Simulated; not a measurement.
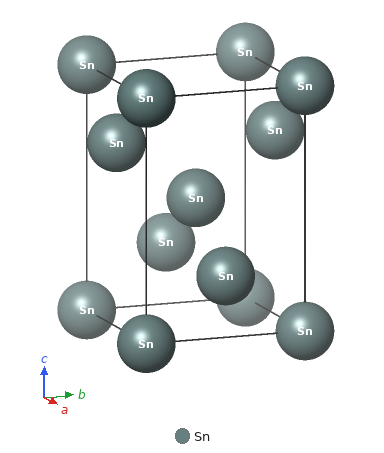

Spheres-only drawing of the structure, looking slightly off an axis. The conventional unit cell is outlined; an atom on or near a face, edge or corner is repeated at each equivalent position.

Sn, space group I4_1/amd (No. 141), a = 4.43 Å, b = 4.43 Å, c = 6.57 Å, α = 90.00°, β = 90.00°, γ = 90.00°.

Computational set-up: DFT, PBE, plane waves, PAW, wavefunction cutoff 420 eV, k-points about 0.28 Å⁻¹ apart, Fermi-Dirac smearing of 0.02 eV, no spin polarisation.

Is the electronic structure metallic or gapped?

No gap: in this calculation bands cross the Fermi level.

What is the computed pressure?

The computed pressure is 6.6 GPa (compressed: it would expand).

Its origin is a structure type filled with this element by a generator (whether the element takes this form wasn't checked). The cell was then strained or its atoms displaced on purpose. It went into a calculation with the program.

At this level of theory the cell isn't at rest (compressed, at 7 GPa), so its distances can differ from those at equilibrium, the more so the softer the solid.

Time and hardware: the PBE single point behind this (2 atoms in its input) needed 0.8 s on 4 threads (processor not recorded). The program was a development build.
